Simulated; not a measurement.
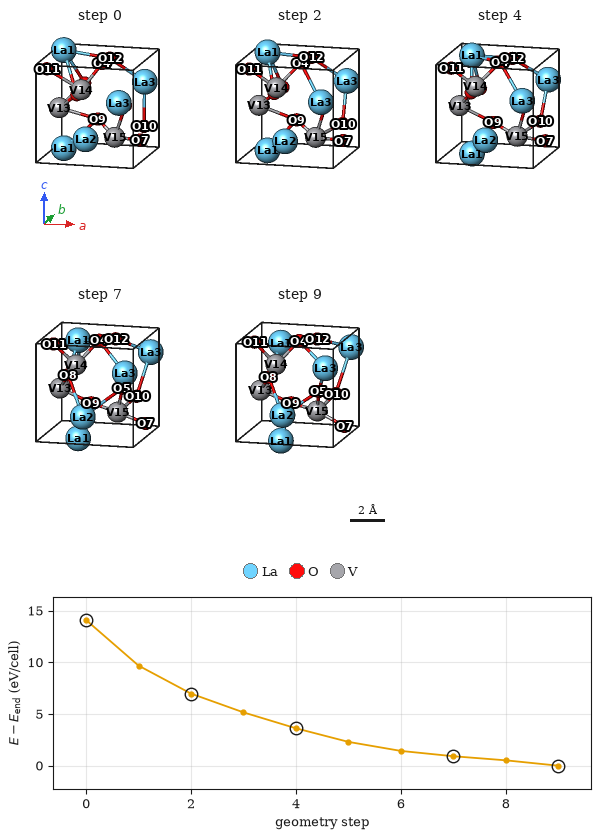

Frames of a relaxation of an amorphous cell of composition LaVO3 (coarse preliminary run), marked on the history of the run. A ball-and-stick model of the cell of the calculation, seen slightly off an axis.

Computed with DFT PBE, scalar-relativistic, plane waves, PAW. Settings: plane-wave cutoff 420 eV; k-point mesh 1 × 1 × 1; occupations gaussian; smearing width 0.1 eV; collinear spin; atoms relaxed in a fixed cell; force threshold 0.3 eV/Å; at most 10 steps.

### Describe the path.

The relaxation stopped without meeting its thresholds, so the last structure isn't shown to be converged. It used up its limit of 10 steps. A La atom moves most: 1.40 Å along [3 −1 −2]. By element the largest moves are La 1.40 Å, O 1.22 Å, V 0.40 Å. The lattice vectors keep their values. Among the contacts that change: La–O 2.341 → 4.114 Å, La–V 2.962 → 4.140 Å, La–V 4.144 → 3.058 Å, La–O 3.489 → 2.413 Å. New near contacts form, among them: La–O (3.37 → 2.66 Å), La–O (3.49 → 2.41 Å), La–O (3.77 → 2.77 Å), La–O (4.03 → 2.97 Å). Near contacts open, among them: La–O (2.34 → 4.11 Å). Bond angles that change, for instance: La–O–V 82.3° → 145.9°, O–La–O 151.0° → 89.2°, O–La–O 90.0° → 147.8°. The energy falls by 14.094 eV per cell of the calculation in 9 geometry steps. The largest force component goes from 3.8 to 1.9 eV/Å. From step 0 to 2: an O atom moves most (0.39 Å), energy −7.119 eV per cell of the calculation. From step 2 to 4: a La atom moves most (0.38 Å), energy −3.358 eV per cell of the calculation. From step 4 to 7: a La atom moves most (0.54 Å), energy −2.704 eV per cell of the calculation. From step 7 to 9: O atoms move most (0.35 Å), energy −0.914 eV per cell of the calculation.

```json
{"step": "0", "E − E(0), meV/atom": "0.00", "largest force component, eV/Å": "3.7731"}
{"step": "1", "E − E(0), meV/atom": "-293.96", "largest force component, eV/Å": "2.9159"}
{"step": "2", "E − E(0), meV/atom": "-474.58", "largest force component, eV/Å": "1.8471"}
{"step": "3", "E − E(0), meV/atom": "-595.70", "largest force component, eV/Å": "1.5106"}
{"step": "4", "E − E(0), meV/atom": "-698.42", "largest force component, eV/Å": "1.4109"}
{"step": "5", "E − E(0), meV/atom": "-786.08", "largest force component, eV/Å": "1.2091"}
{"step": "6", "E − E(0), meV/atom": "-844.40", "largest force component, eV/Å": "0.7920"}
{"step": "7", "E − E(0), meV/atom": "-878.71", "largest force component, eV/Å": "0.5532"}
{"step": "8", "E − E(0), meV/atom": "-905.09", "largest force component, eV/Å": "0.4797"}
{"step": "9", "E − E(0), meV/atom": "-939.63", "largest force component, eV/Å": "1.8941"}
```

Limits of the set-up: the periodic images lie only 5.9 Å apart, so the values are limited by the cell's size.

Time and hardware: the PBE relaxation behind this (15 atoms in its input) lasted 7.5 s of wall time on 8 threads of AMD EPYC 9R45 (Zen 5), with a peak memory of 0.53 GiB. Launch command: `dft run input.yaml --threads 8 --pin off --max-ram 14336MiB --backend cpu --events-out ev --progress --plain --runs-dir out`. The host was shared, so the time is rough. The program was a development build.
